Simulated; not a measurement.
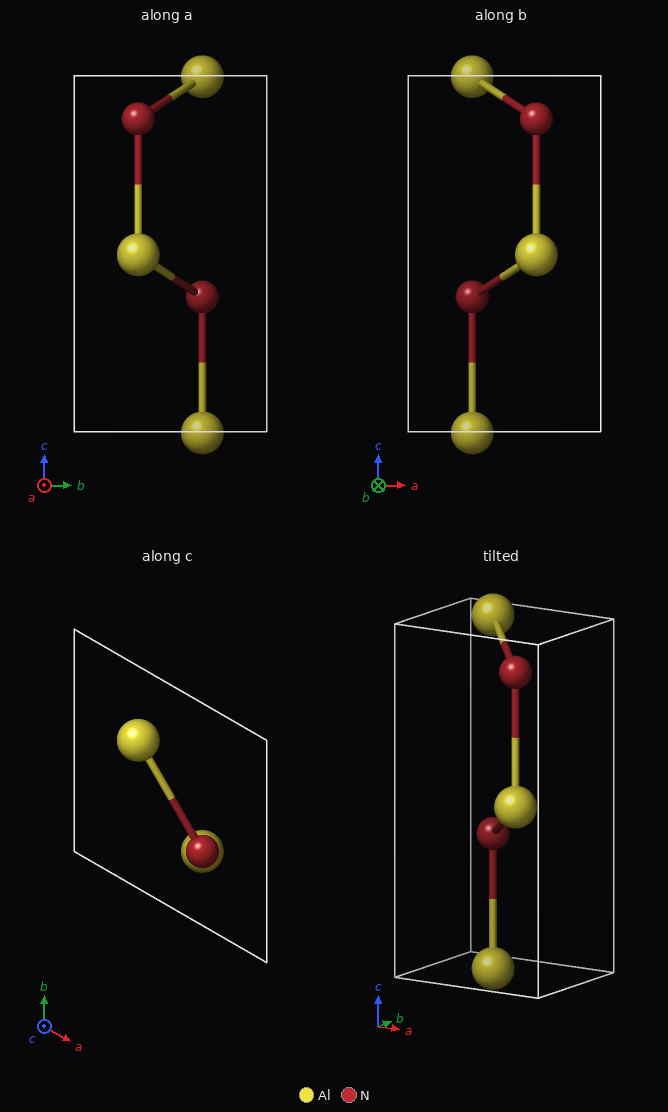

Shown here is a ball-and-stick view of the crystal, taken along the a axis, along the b axis, along the c axis and slightly off an axis. Lines trace the edges of the conventional unit cell.

Lattice parameters: a = 3.107 Å, b = 3.107 Å, c = 4.979 Å, α = 90.00°, β = 90.00°, γ = 120.00°.

> Express the structure as a table of Wyckoff sites, with free fractional coordinates to two decimals.

Space group P6_3mc (No. 186).
```csv
atom,site,x,y,z
Al,2b,0.3333,0.6667,0.00
N,2b,0.3333,0.6667,0.38
```

It derives from a structure type filled with these elements by a generator (whether the compound takes this form wasn't checked). Earlier steps of the study may have refined or changed the cell and positions. A calculation with the program used it as input.

Cost: the r2SCAN single point behind this (4 atoms in its input) took 9.8 s of wall time on 2 threads of Arm Neoverse N1, with a peak memory of 0.44 GiB. The host was shared with other jobs. The program was a development build.
